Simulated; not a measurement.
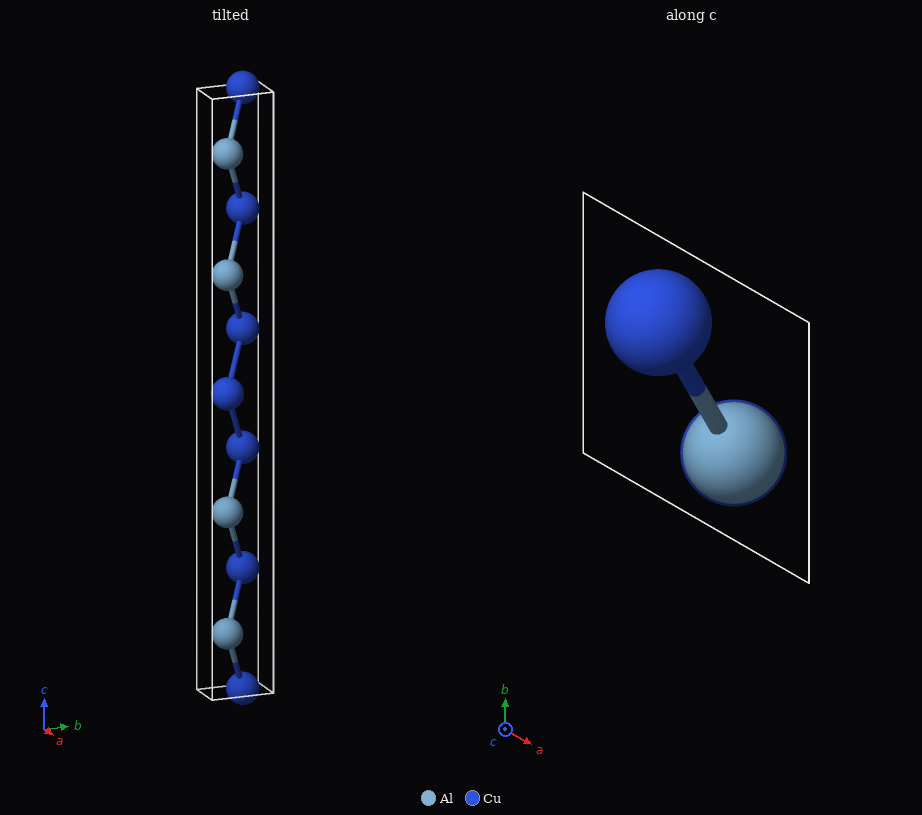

An orthographic ball-and-stick view of the structure, slightly off an axis and along the c axis. The parallelepiped is the conventional unit cell. Cell: a = 2.74 Å, b = 2.74 Å, c = 20.46 Å, α = 90.00°, β = 90.00°, γ = 120.00°.

Starting structure: a structure type filled with these elements by a generator (whether the compound takes this form wasn't checked). Earlier steps of the study may have refined or changed the cell and positions. The program was used for an electronic-structure calculation on it.

> What is this?

The formula is Al$_{2}$Cu$_{3}$. Space group P-6m2 (No. 187), lattice primitive hexagonal. It has 10 atoms to the cell (4 Al, 6 Cu). Each Al has six Al and six Cu in a distorted anticuboctahedral arrangement (about 2.7 Å to Al, 2.6 Å to Cu). Within bonding distance, the neighbour counts come to Cu 12. The bonds build a three-dimensional framework.

Results below were computed with an electronic-structure code, DFT PBE, scalar-relativistic, plane waves, PAW; the settings were plane-wave cutoff 420 eV, an 18×18×2 k-point grid, Gaussian smearing of 0.1 eV, no spin polarisation.

> Is it conducting or gapped at this level?

No gap: in this calculation bands cross the Fermi level.

> State the Bader charges by element.

Al +0.77 to +0.80 e; Cu -0.77 to -0.01 e.

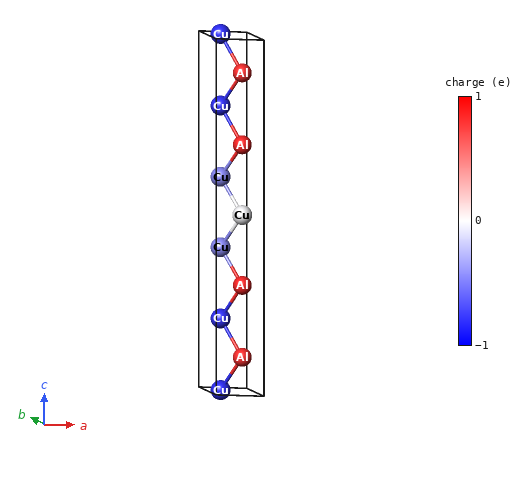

The atoms coloured by those charges. The run's cell of 10 atoms is drawn.

> Has the structure come to rest?

Yes. All forces vanish to within 0.01 eV/Å. The pressure is 0.0 GPa, close to zero.

The PBE single point behind this (10 atoms in its input) took 11 min on one thread of Intel Xeon at 2.5 GHz (Skylake/Cascade Lake), with a peak memory of 1.2 GiB. Launch command: `dft run input.yaml --threads 1 --pin off --max-ram 2560MiB --backend cpu --events-out ev --progress --plain --runs-dir out`. The host was shared, so the time is rough. The program was a development build.
